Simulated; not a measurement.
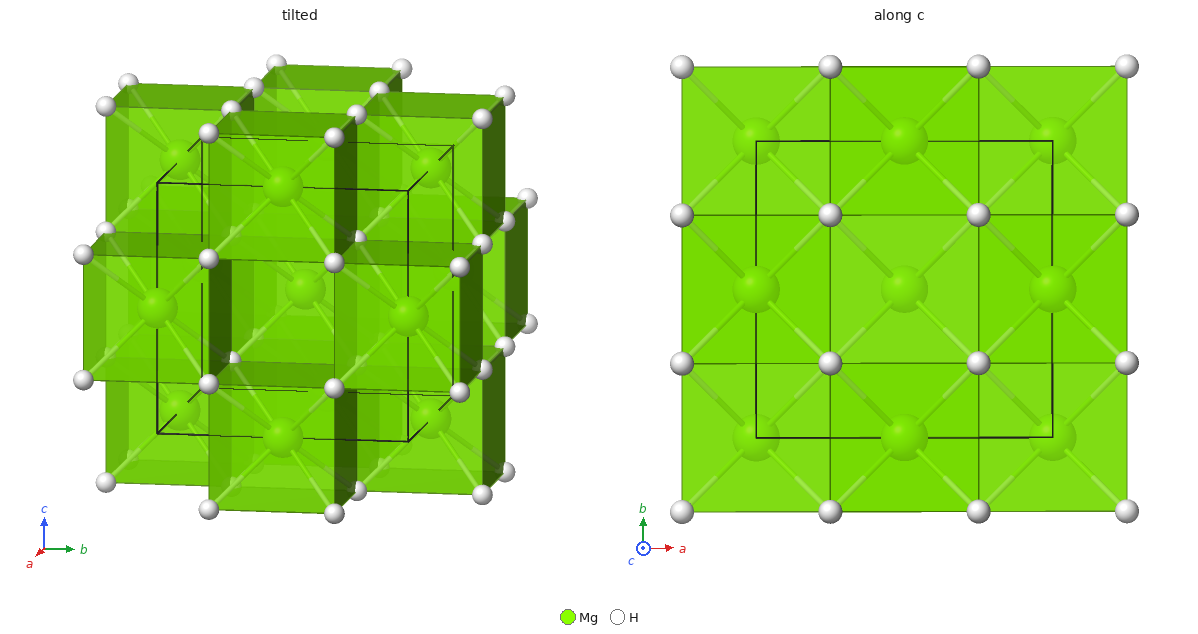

This polyhedral model is shown slightly off an axis and along the c axis. The lines enclose the drawn cell (a repeat of the simulation cell); boundary atoms appear with their images. Some atoms of the next cells are drawn as well.

MgH₂, a = 4.757 Å, b = 4.757 Å, c = 4.757 Å, α = 90.00°, β = 90.00°, γ = 89.91°. Within 0.01 Å the space group is Fm-3m (No. 225), face-centred cubic: fluorite (CaF₂ type). The structure was taken from a structure type filled with these elements by a generator (whether the compound takes this form wasn't checked). Earlier steps of the study may have refined or changed the cell and positions. The program was used for an electronic-structure calculation on it.

This one geometry was computed with an electronic-structure code (DFT, plane waves, PAW) at three levels of theory: LDA, PBE and r2SCAN.

> Which level gives the highest pressure at this volume, and what does that say about its equilibrium volume?

Highest: PBE (0.0 GPa), which points to the largest equilibrium volume. Lowest, with the smallest volume: LDA (-3.2 GPa). Levels within 0.5 GPa of each other can't be told apart.

> How does the band gap change with the level of theory?

All levels give a metal.

> Collect the results in a table.

| level | cutoff (eV) | k-mesh of the run's cell | gap (eV) | pressure (GPa) |
| --- | --- | --- | --- | --- |
| LDA | 420 | 20×20×20 | metal | -3.2 |
| PBE | 420 | 20×20×20 | metal | 0.0 |
| r2SCAN | 500 | 20×20×20 | metal | -1.2 |

Gaps are taken on the k-mesh, the band path or extra points of each run.

Wall time of the runs with 3 atoms in the input: LDA single point, 53 s; PBE single point, 55 s; r2SCAN single point, 1.9 min. They ran on one thread of Arm Neoverse V1. Launch command: `dft run input.yaml --threads 1 --pin off --max-ram 2560MiB --backend cpu --events-out ev --progress --plain --runs-dir out`. The times give a sense of scale, and aren't a controlled comparison. The hosts were shared, so the times are rough. The program was a development build.
